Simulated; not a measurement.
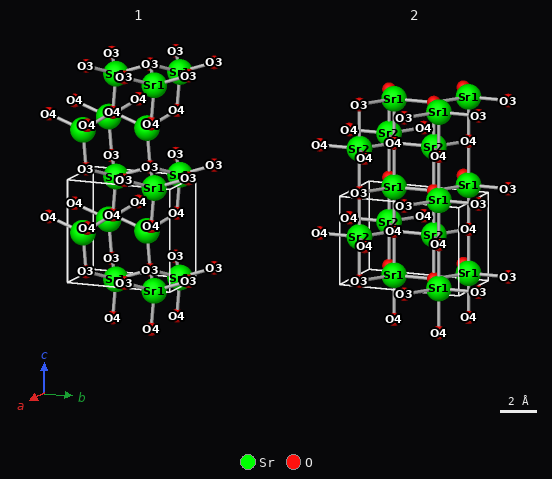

Two geometries of crystalline SrO (built on the CdTe-36 type type), drawn at one scale. One is the start of a relaxation, the other its converged end. The picture is a ball-and-stick view of the conventional cell (2 times the calculation's cell), repeated 1 × 1 × 2 with one cell outlined, seen slightly off an axis. Lengths and directions refer to the drawn axes.

Theory: DFT, PBEsol, plane waves, PAW. (plane-wave cutoff 420 eV; k-point mesh 6 × 6 × 4; occupations fermi dirac; smearing width 0.03 eV; no spin polarisation; cell and atoms relaxed; force threshold 0.01 eV/Å; at most 120 steps)

### Which geometry has the lower energy?

Structure 2 is the relaxed one. Over 12 accepted moves (15 points after the start) the energy falls by 299 meV per atom. The largest force component goes from 0.25 to under 0.0001 eV/Å. Pressure: 21.01 GPa at the start and 0.00 GPa at the end. The SCF was repeated 3 times at an unchanged geometry on a basis and grid sized afresh for the cell, which shifted the energy by 35.5 meV per atom at most. The largest moves relative to the cell, 0.34 Å, are those of Sr1, Sr2, O3 and O4. O3 goes roughly along [0 −1 −3]. By element the largest moves are O 0.34 Å, Sr 0.34 Å. The drawn cell changes as follows: a 3.681 → 4.238 Å (+15.1 %), b 6.295 → 7.330 Å (+16.5 %), c 5.955 → 5.110 Å (−14.2 %); the volume changes by +15.0 %. Some distances before and after: Sr1–O4 3.725 → 2.555 Å, Sr1–O4 (another image) 2.244 → 2.555 Å, Sr1–O3 2.228 → 2.445 Å, Sr1–Sr2 3.714 → 3.536 Å. New near contacts form: Sr1–O4 (3.72 → 2.55 Å), Sr2–O3 (3.72 → 2.55 Å). Among the angles between lasting bonds that change: O3–Sr1–O4 114.4° → 90.0°, Sr1–O4–Sr2 111.7° → 90.0°, O3–Sr1–O4 106.8° → 90.0°. The space group (tolerance 0.01 Å) goes from Cmc2_1 (No. 36) to P6_3/mmc (No. 194). The run took 39 s on 2 threads of Intel(R) Xeon(R) Platinum 8259CL CPU @ 2.50GHz (Skylake/Cascade Lake), with other jobs on the host, peak memory 0.46 GiB.
